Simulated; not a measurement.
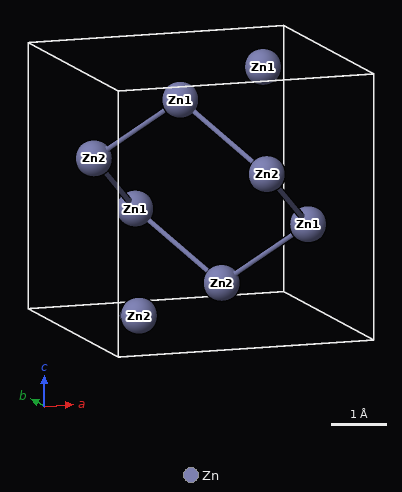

Figure 1. The input geometry of the first run (ball-and-stick view of the cell 4 times as large as that of the calculation, set on its symmetry axes, seen slightly off an axis; atoms are numbered from 1 in the order of the input). An atom can appear more than once, as a periodic image.

## Mending a single-point calculation on Zn

System: Zn (Fd-3m, 2 atoms in the cell).
Method of the first run: DFT, PBEsol, all-electron datasets made for the crystal.

Text and figures count atoms from 1; the logs count them from 0 in places.

## Input, the first run
```yaml
crystal:
  lattice:
    - [0.0, 2.4851836218, 2.4851836218]
    - [2.4851836218, 0.0, 2.4851836218]
    - [2.4851836218, 2.4851836218, 0.0]
  atoms:
    - { symbol: Zn, position: [-0.125, -0.125, -0.125] }
    - { symbol: Zn, position: [0.125, 0.125, 0.125] }
  symmetry: { detect: false }
kpoints:
  mp_grid: { grid: [13, 13, 13] }
scf:
  occupations: { method: fermi_dirac, width: 0.05 }
hamiltonian:
  xc: pbesol
  pseudopotentials: { kind: all_electron, datasets: crystal }
output:
  forces: true
  stress: true
  eigenvalues: true
basis:
  xc_grid: 3
```

Command:
```bash
dft run input.yaml --threads 1 --pin off --max-ram 2048MiB --backend cpu --events-out ev --progress --plain --runs-dir out
```

Hardware: 1 thread of Arm Neoverse V2, 112 GiB of memory available, shared host.

## End of the output (the first run)
```
[...]
hamiltonian.pseudopotentials.datasets: crystal makes datasets for this crystal and solves the spheres of its atoms anew in each pass: cutoff 420.0 eV, the density's 1680.0 eV; recipe 75f7aec6f598.33, for an error of 0.50 meV an atom under PBE, 1.0 meV for the cell; an energy difference from a run of another recipe may be off by several times the error for the cell, under r2SCAN by more, where some 0.1 meV an atom stays at smaller errors; Zn in spheres of 1.074 Å, 12 of its electrons in bands, 8 on its site; only band paths and densities of states list, in semicore columns, the levels of the semicore shells that are solved separately: 3s of Zn, 3p of Zn
Engine: dft, aarch64-unknown-linux-gnu
Pseudopotentials: kind: all_electron
Pseudopotential: Zn, paw, valence charge 20, recommended cutoff 420 eV (normal), crystal/all_electron/pbesol/scalar/gaussian/Zn, Koelling and Harmon's equation, gaussian nucleus
Functional definition: PBEsol
  exchange = pbesol_x
  correlation = pbesol_c
Error: memory limit exceeded: the `scf loop` phase needs 2.97 GiB against the run's memory maximum of 2.00 GiB; largest carriers: site augmentations 2.18 GiB, unmodelled-tail allowance 0.28 GiB, ion tables 0.28 GiB, wavefunctions 0.16 GiB, plane-wave basis 0.04 GiB; this run sums exchange and correlation above basis.xc_grid: 1 (its plan line states the level, which a resume's fixed deck keeps): xc box scratch, where this phase holds it, is freed by typing basis.xc_grid: 1 where that is served, the dense box, on which forces and the stress change with where the atoms sit on the grid; above 1 it holds sets of fields, each of the dense FFT grid's size, one where xc_sum_sets_ram_shed is told, and more where that grid is small for the threads, which a lower --threads can ease, or where more sets divide its points along the first axis more evenly among the threads; basis.xc_grid: 2 can take less where it holds more than four sets; beside a kernel that the sum folds it holds no such fields, which stand under nonlocal-correlation fold; on files that bring a core charge a lower level frees more under converged xc re-evaluation or converged xc re-evaluation excess, where this phase holds it, and far more under ion tables or, behind the SCF, source scf tables, which hold that charge on the exchange–correlation grid, the cube of the level in points for each point of the dense grid (where the key is left out runs that use forces, runs that use the stress, dielectric runs by a finite field, finite-displacement phonons, runs of phonons.displacement_patterns under a GGA or a meta-GGA, phonons by method: dfpt, dielectric runs by the response, runs on support functions, runs on PAW files under a meta-GGA or a hybrid on one, runs at kind: all_electron or under a hybrid on a GGA, runs under a text's formulas of a gradient, and runs on PAW files that evaluate rPW86 or Becke's exchange or LYP's correlation can take a finer level, which can go by the root key accuracy; a number is taken as typed; a frozen pass over a finer state takes that state's level too); a lower level also moves a phonon response's frequencies, a U that a linear-response series measures and a field's Born charges, by the response (dielectric, § Limitations, in the input reference) or by a finite field; with basis.ecutrho_ratio left out a phonons.method: dfpt run under a GGA can take a denser grid at level 1, and more memory; under checkpoint.post_process_only, output.atomic_orbital_hamiltonian's pass stands at its saved state's level: that level is lowered only in the run that saves the state, and a lower --threads takes less chiefly on a dense grid that is small for the threads; a later phase of this entry needs more than this one; wavefunction blocks cannot be spilled: a run that solves its atoms' spheres anew in each pass reads every wavefunction block at once
with nothing else changed it takes a maximum of at least 2.97 GiB, with nothing to spare, and 3.27 GiB leaves up to a tenth: --max-ram 3.27GiB where that set the maximum, else more of the term that did, and with no share typed, where 3.27 GiB is over 0.88 of the host's memory or its container's limit, a share of 0.88 or more that holds the maximum too (--max-ram-frac F), where one does; The budget is ten elevenths of this run's memory maximum, which was set by `override`, `--max-ram`. Only more of that lifts it, as far as the next of its terms, where there is one: `probe`, the memory found free on the host or within its container's limit (plus what this process already holds); `hard-limit-fraction`, `--max-ram-frac`'s share of the host's memory or its container's limit, at most the whole. Or run on fewer --threads (every phase holds memory for each worker), or reduce the deck (k-points, bands, cutoff, basis.xc_grid; a resume cannot: its deck is fixed); --dry-run prints the memory plan (there is none under scf.eigensolver.kind: dense, nor of a phonons: deck that is refused for the q-mesh of its integrals; under relax.cell it leaves out what runs after the relaxation; the manual's page Python interface lists what else it leaves out, under The engine at run.memory_plan())
```

**What should be changed in this input?**

Settings noted for this run: basis.xc_grid = 3, crystal.symmetry = {"detect": false}. The program refused the input: “memory limit exceeded: the `scf loop` phase needs 2.97 GiB against the run's memory maximum of 2.00 GiB; largest carriers: site augmentations 2.18 GiB, unmodelled-tail allowance 0.28 GiB, ion tables 0.28 GiB, wavefunctions 0.16 GiB, plane-wave basis 0.04 GiB …”

A run of the same system that converges differs from this input as follows (lines with − go, lines with + come):
```diff
-  symmetry: { detect: false }
-basis:
-  xc_grid: 3
```

## Output, shortened to warnings, some set-up lines, iterations and results (the second run)
```
Basis set: ecut = 420 eV, 609 PW (Γ), exchange–correlation on 48×48×48 points (8 copies of the dense FFT grid, shifted against one another)
Symmetry: 48 space group operations
k-points: 84 of 2197
Initial density: superposition of atomic densities (neutral atoms: chi_scale 0, normalization atom)
[...]
SCF iter   1: F=—  HF=-97667.801157 eV  |F-HF|=—  |Δ(HF+E_count)|=         —  Δρ=6.67e-2  dr2=9.71e-1  ethr=4.29e-3  ⟨swp⟩=2.4  Hψ=7249  notcnv=0
SCF iter   2: F=—  HF=-97667.573425 eV  |F-HF|=—  |Δ(HF+E_count)|=   2.28e-1  Δρ=1.45e-2  dr2=5.55e-2  ethr=2.34e-4  ⟨swp⟩=2.4  Hψ=5678  notcnv=0  defer=12
SCF iter   3: F=—  HF=-97667.512074 eV  |F-HF|=—  |Δ(HF+E_count)|=   6.14e-2  Δρ=1.78e-2  dr2=8.26e-2  ethr=2.31e-4  ⟨swp⟩=3.0  Hψ=3539  notcnv=0  defer=1
SCF iter   4: F=—  HF=-97667.481111 eV  |F-HF|=—  |Δ(HF+E_count)|=   3.10e-2  Δρ=3.55e-3  dr2=2.34e-3  ethr=2.31e-4  ⟨swp⟩=3.1  Hψ=3946  notcnv=0  defer=3
SCF iter   5: F=—  HF=-97667.485875 eV  |F-HF|=—  |Δ(HF+E_count)|=   4.76e-3  Δρ=1.29e-3  dr2=2.90e-4  ethr=9.76e-6  ⟨swp⟩=3.0  Hψ=2557  notcnv=0
SCF iter   6: F=—  HF=-97667.485833 eV  |F-HF|=—  |Δ(HF+E_count)|=   4.22e-5  Δρ=4.00e-4  dr2=5.28e-5  ethr=1.21e-6  ⟨swp⟩=2.4  Hψ=3065  notcnv=0
SCF iter   7: F=—  HF=-97667.485833 eV  |F-HF|=—  |Δ(HF+E_count)|=   5.85e-7  Δρ=1.11e-4  dr2=4.64e-6  ethr=2.20e-7  ⟨swp⟩=2.0  Hψ=2356  notcnv=0
SCF iter   8: F=-97667.485832 eV  HF=-97667.485832 eV  |F-HF|=1.60e-8  |Δ(HF+E_count)|=   4.75e-7  Δρ=9.27e-6  dr2=1.69e-8  ethr=1.93e-8  ⟨swp⟩=3.0  Hψ=2935  notcnv=0
SCF 1 converged in 8 iterations: F = -97667.485830 eV  dr2 = 1.69e-8
  Residual-converged pass: ⟨swp⟩=4.0  Hψ=3767  notcnv=0  max |occ|·‖R‖ = 5.3e-6 eV (tolerance 5.3e-6 eV)  dr2=1.60e-8  dr2_onsite=1.62e-8  max |Δocc| = 5.5e-9
SCF converged after 8 iterations
Free energy (F): -97667.485830 eV
Harris-Foulkes:  -97667.485830 eV  (|F-HF|=1.60e-8)
Internal energy: -97667.480314 eV  (E = F + TS)
E sigma→0 (E₀):  -97667.483072 eV
Entropy (-TS):   -0.005516 eV (-2.758 meV/atom)
Past the cutoff: the bands carry plane waves up to 1.75 times it, of which those up to 1.5 times it add -0.000358 eV an atom, each by itself; the spheres take 0.000551 eV an atom off the energy for waves past 1.75 times it
By the cutoff:   a pressure is off by up to 0.012 GPa (1.2 times the spheres' own share and the shells' term, over an atom's volume, and 0.004 GPa: a bound that held against runs at twice the plane waves)
Past the cutoffs: a stress includes 0.0036 GPa for waves and charges beyond them, in addition to the slope of what the spheres take
In the spheres:  the bands' charges fall short by 2.0e-7 e at most (sound up to 1e-3), those of shells solved beside the bands by 9.9e-8 e (sound up to 5e-4)
Fermi energy:    13.188467 eV
--- Per-component energies (eV) ---
  E_band       = 139.271023
  E_kinetic    = 286.814426
  E_local      = -8626.446207  (includes V_loc(G=0)·N_el)
  E_nonlocal   = 290.029339
  E_hartree    = 4162.921668
  E_xc         = -106.693080
  E_vxc        = -126.634900  (∫ρ·V_xc dr)
  E_paw        = -101869.705746  (= ΣΔE_a)
  E_vpaw       = -14448.360304  (= ΣTr[D̂ρ^β])
  E_ewald      = -6242.434677
  E_smearing   = -0.005516  (= −TS)
  E_closure    = 14438.033964  (closes the sum)
  Σ components = -97667.485830   (vs F -97667.485830, Δ=0.00e0)
  The terms above E_closure are by the made datasets' own strengths, without shells solved beside the bands.
--- Forces (eV/Å), atoms counted from 1 ---
  atom   1  Zn    -0.00000000     0.00000000     0.00000000
  atom   2  Zn    -0.00000000    -0.00000000    -0.00000000
  max |Σ_I F_I| component: 2.31e-17 eV/Å
--- Stress (GPa, compression-positive) ---
       36.316380      -0.000000       0.000000
        0.000000      36.316380      -0.000000
       -0.000000       0.000000      36.316380
  P = ⅓ Tr σ = 36.3164 GPa (363.164 kbar)
  It holds what live shells' own plane waves past their cutoff add
```

## The two runs side by side

```tsv
quantity	the first run	the second run
outcome	refused	converged
free energy per atom (eV)	–	−48833.7429
pressure (GPa)	–	36.32
volume per atom (Å³)	–	15.35
largest force (eV/Å)	–	0.000
SCF iterations	–	8
irreducible k-points	–	84
plane waves at Γ	–	609
```

Notes on the second run: The cell is under a pressure of 36 GPa at this level, so it is not at its volume of zero pressure.
